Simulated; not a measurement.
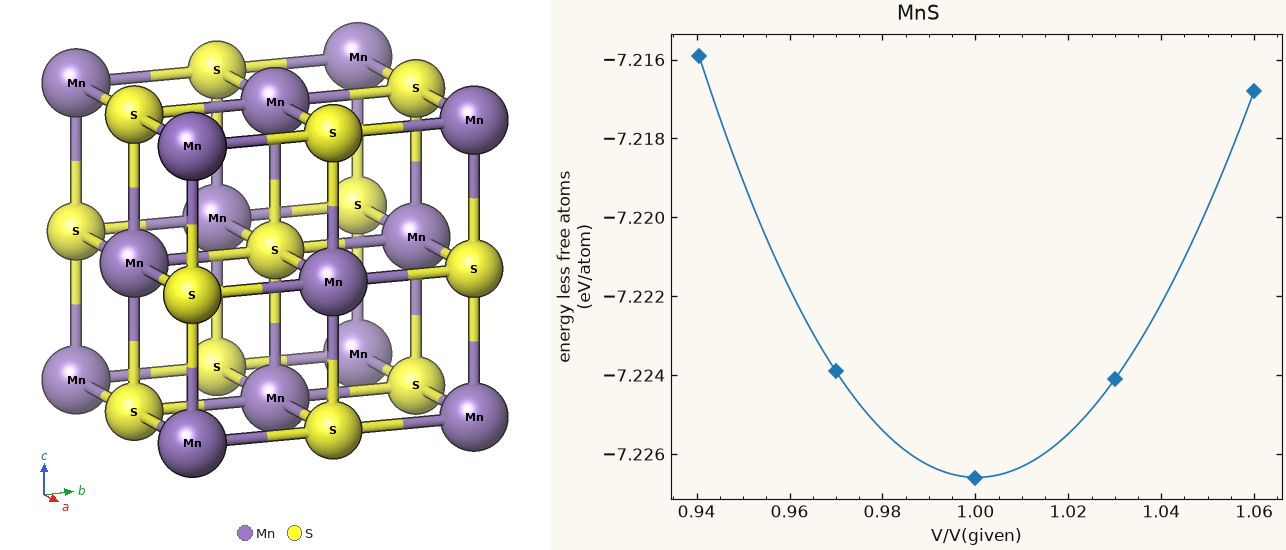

The picture above shows the energy less free atoms against V/V(given) for MnS, space group Fm-3m (No. 225) (cell built by us, not taken from a database). The conventional cell is drawn beside the plot.

Starting cell:
```yaml
crystal:
  lattice:
    - [0.00000, 2.55096, 2.55096]
    - [2.55096, 0.00000, 2.55096]
    - [2.55096, 2.55096, 0.00000]
  atoms:
    - { symbol: Mn, position: [0.00000, 0.00000, 0.00000] }
    - { symbol: S, position: [0.50000, 0.50000, 0.50000] }
```

Calculation: periodic Kohn-Sham DFT of a crystal at fixed atoms, scaled to the stated factor times the given cell; pressure positive in compression, energy less spherical unpolarised free atoms. Level: PBE, collinear spin. The state reached is ferromagnetic.

- method: all-electron LAPW
- relativity: scalar
- k mesh: 16×16×16
- occupations: Fermi–Dirac
- smearing width: 0.08 eV
- basis error target: 0.5 (meV/atom)
- nucleus: Gaussian

V(given) is 16.60 Å³/atom.

From this curve and the settings, what does the calculation give for the pressure and cell moment at the same points?

The pressure falls from 3.486 GPa at V/V(given) 0.941 to −3.022 GPa at 1.060, and changes sign near 1.000. The cell moment rises from 4.282 μB at V/V(given) 0.941 to 4.671 μB at 1.060.

```json
{"V/V(given)": "0.941", "pressure (GPa)": "3.486", "cell moment (μB)": "4.282"}
{"V/V(given)": "0.970", "pressure (GPa)": "1.755", "cell moment (μB)": "4.409"}
{"V/V(given)": "1.000", "pressure (GPa)": "0.019", "cell moment (μB)": "4.511"}
{"V/V(given)": "1.030", "pressure (GPa)": "-1.627", "cell moment (μB)": "4.593"}
{"V/V(given)": "1.060", "pressure (GPa)": "-3.022", "cell moment (μB)": "4.671"}
```

Note: the moment on Mn can depend on the start.

Timing: 5 timed runs behind this (inputs of 2 atoms) needed 56 to 65 s of wall time each (median 58 s), on one thread (processor not recorded). The program was a development build.
